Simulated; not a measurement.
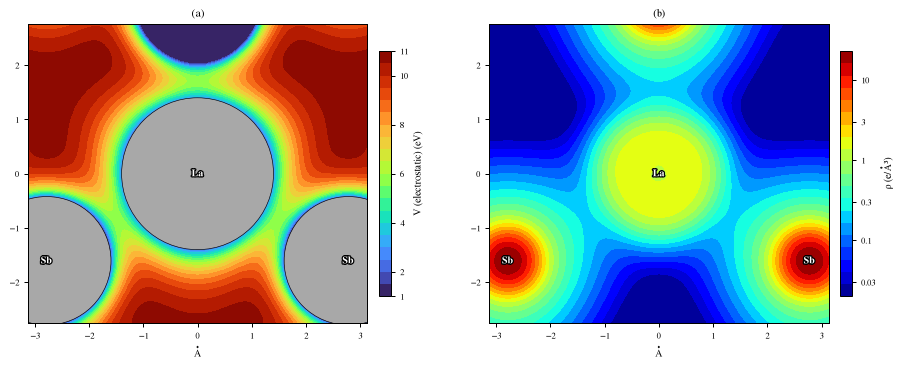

Figure. LaSb. (a) electrostatic potential energy of an electron; (b) valence electron density on the (001) plane of the conventional cell. Grey discs cover the atomic cores in the potential map.

Space group P6₃/mmc; a structure generated by program, which may or may not match a known phase.

The calculation used DFT PBE, scalar-relativistic, plane waves, PAW.

Core electrons are frozen (PAW), and the valence fields are smoothed inside the atomic spheres.

Read the bonding off the picture.

Answer. The plane passes through La and Sb nuclei. La–Sb (3.21 Å): the density is about 0.22 e/Å³ at the midpoint. Between the atoms the lowest density in this plane is 0.007 e/Å³. Outside the cores the potential energy rises away from the atoms and is highest about 3.2 Å from the nearest atoms; its zero is arbitrary.

Run time: the PBE cell relaxation behind this (4 atoms in its input) took 2.7 min of wall time on one thread of Arm Neoverse V2, with a peak memory of 0.69 GiB. The host was shared, so the time is rough. The program was a development build.
